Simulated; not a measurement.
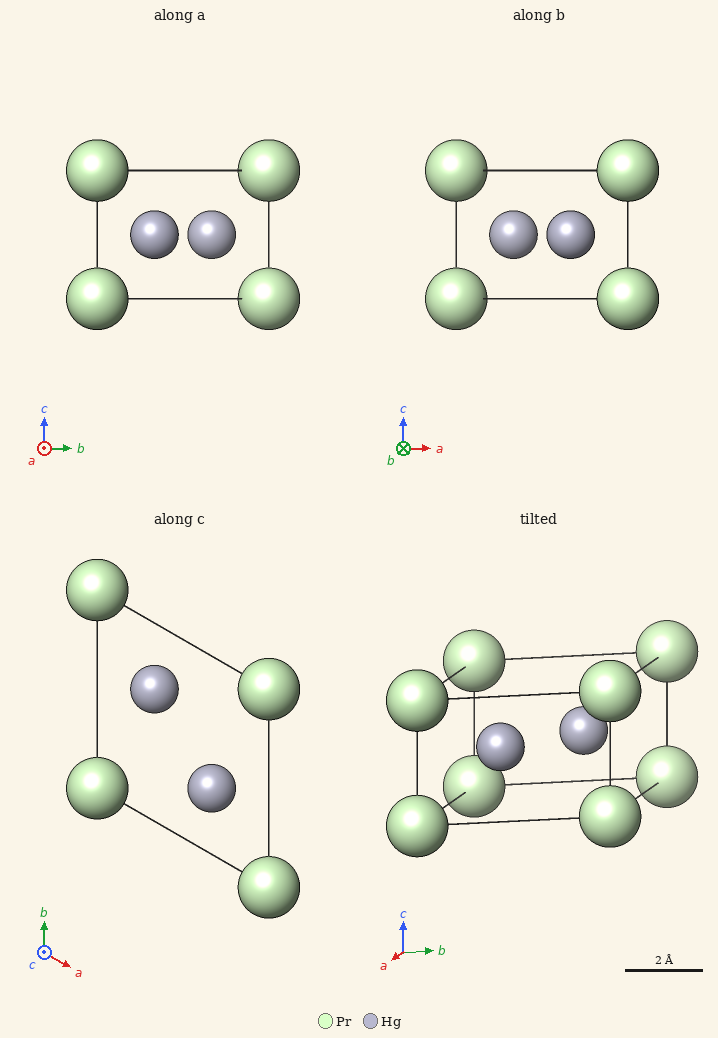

Spheres-only drawing of the structure, looking along the a axis, along the b axis, along the c axis and slightly off an axis. The edges of the conventional unit cell are marked.

Lattice parameters: a = 5.169 Å, b = 5.169 Å, c = 3.346 Å, α = 90.00°, β = 90.00°, γ = 120.00°.

Question: Record the structure as a table of Wyckoff sites.

Answer: Space group P6/mmm (No. 191).
| atom | site | x | y | z |
| --- | --- | --- | --- | --- |
| Pr | 1a | 0.0000 | 0.0000 | 0.0000 |
| Hg | 2d | 0.3333 | 0.6667 | 0.5000 |

Where the cell comes from: a generated cell, made by putting these elements into a known structure type (the compound may or may not exist in this form). No relaxation was applied. It went into a calculation with the program.

The run behind this (6 atoms in its input) took 3.7 min of wall time on one thread (processor not recorded). The program was a development build.
